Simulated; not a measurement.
ZrSe2: single-point calculation

System: ZrSe2 (3 atoms in the cell).
Method: DFT, PBE, plane waves, PAW.

The structure was built on a prototype by a generator. The geometry comes from this level: r2scan-rvv10.

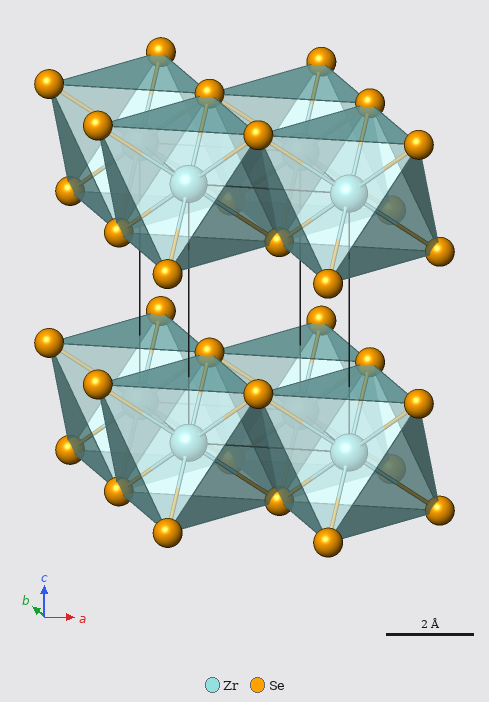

Figure 1. The input geometry (polyhedral view of the cell of the calculation, seen slightly off an axis; polyhedra are completed across the faces of the cell).

**What the run reported**

| quantity | value |
| --- | --- |
| outcome | refused by the program |
| space group (tolerance 0.01 Å) | P-3m1 (164) |
| hardware | 4 threads of Arm Neoverse V2, 24 GiB of memory available, shared host |

**What went wrong**

Some settings of this run were drawn to be unusual or wrong. The program refused the input: “inconsistent input (scf.occupations.method, magnetization): a σ = 0 step fill (method: fixed, or a smearing width below the step floor) cannot realise an odd electron count (43) without a locked total moment — the per-k integer fill puts the same N_el/2 bands in each spin channel …”

**The input**
```yaml
crystal:
  lattice:
    - [3.7881123217, 0.0, 0.0]
    - [-1.8940561609, 3.280601503, 0.0]
    - [0.0, 0.0, 6.1800626954]
  atoms:
    - { symbol: Zr, position: [0.0, 0.0, 0.0] }
    - { symbol: Se, position: [0.3333333333, 0.6666666667, 0.2538098229] }
    - { symbol: Se, position: [0.6666666667, 0.3333333333, 0.7461901771] }
kpoints:
  mp_grid: { grid: [6, 6, 4] }
hamiltonian:
  xc: pbe
scf:
  occupations: { method: fixed }
  n_extra_bands: 4
  max_iter: 97
output:
  forces: true
  stress: true
  eigenvalues: true
total_charge: 1
```

Command:
```bash
dft run input.yaml --threads 4 --pin off --max-ram 3686MiB --backend cpu --events-out ev --progress --plain --runs-dir out
```

**Log**
```
Error: inconsistent input (scf.occupations.method, magnetization): a σ = 0 step fill (method: fixed, or a smearing width below the step floor) cannot realise an odd electron count (43) without a locked total moment — the per-k integer fill puts the same N_el/2 bands in each spin channel; set magnetization.spin_polarized: true with magnetization.spin_locking.lock_magnetization: hard and an odd magnetization.initial_magnetization (the unpaired electron then fills one channel), or use a smearing method with a finite width, such as fermi_dirac
```

Timing: the run behind this (3 atoms in its input) lasted 0.04 s of wall time on 4 threads of Arm Neoverse V2. The machine was shared, so the time is rough. The program was a development build.
